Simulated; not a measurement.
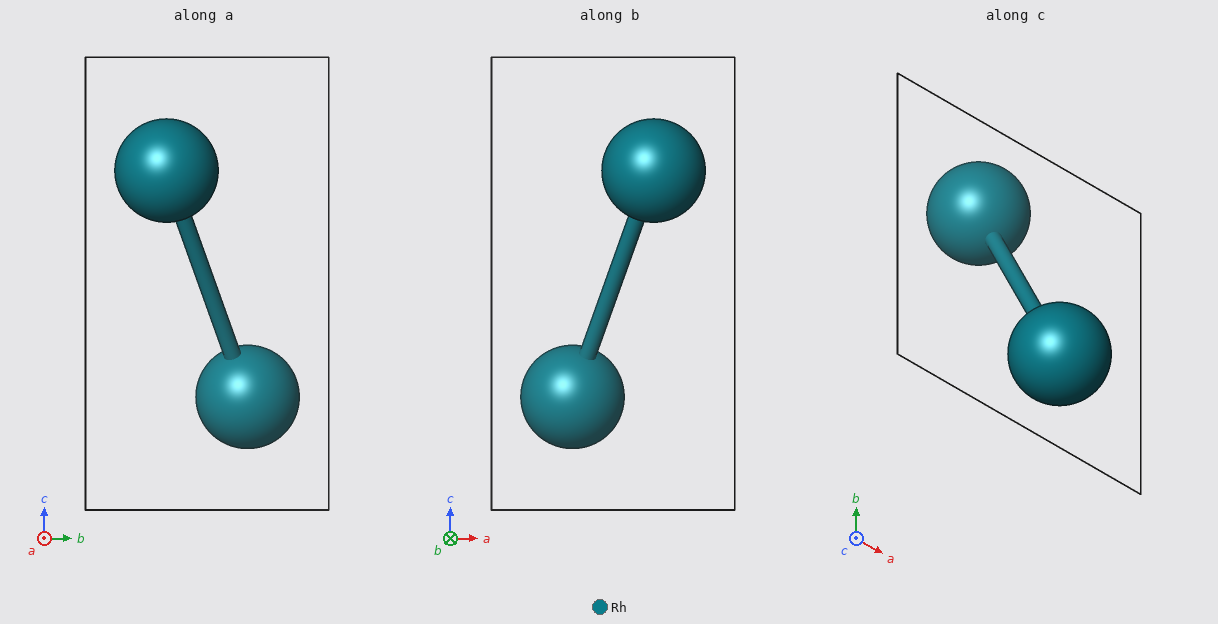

Ball-and-stick representation of a periodic structure, projected along the a axis, along the b axis and along the c axis. The conventional unit cell is drawn as a box.

Lattice parameters: a = 2.6868 Å, b = 2.6868 Å, c = 4.3304 Å, α = 90.000°, β = 90.000°, γ = 120.000°.

> From the views, write a CIF with its space group and independent sites.

```cif
data_structure
_symmetry_space_group_name_H-M 'P 63/m m c'
_symmetry_Int_Tables_number 194
_cell_length_a 2.6868
_cell_length_b 2.6868
_cell_length_c 4.3304
_cell_angle_alpha 90.000
_cell_angle_beta 90.000
_cell_angle_gamma 120.000
_cell_volume 27.07
loop_
_atom_site_label
_atom_site_type_symbol
_atom_site_symmetry_multiplicity
_atom_site_Wyckoff_symbol
_atom_site_fract_x
_atom_site_fract_y
_atom_site_fract_z
_atom_site_occupancy
Rh1 Rh 2 c 0.6667 0.3333 0.7500 1
```

The cell started as a structure type filled with this element by a generator (whether the element takes this form wasn't checked). Earlier steps of the study may have refined or changed the cell and positions. A calculation with the program used it as input.

At this level of theory the cell isn't at rest (compressed, at 12 GPa), so its distances can differ from those at equilibrium, the more so the softer the solid.

Timing: a run of the PBE equation of state behind this (2 atoms in its input) took 25 s of wall time on 2 threads of Arm Neoverse V2, with a peak memory of 0.61 GiB. Launch command: `dft run input.yaml --threads 2 --pin off --max-ram 6144MiB --backend cpu --events-out ev --progress --plain --runs-dir out`. The host was shared with other jobs. The program was a development build.
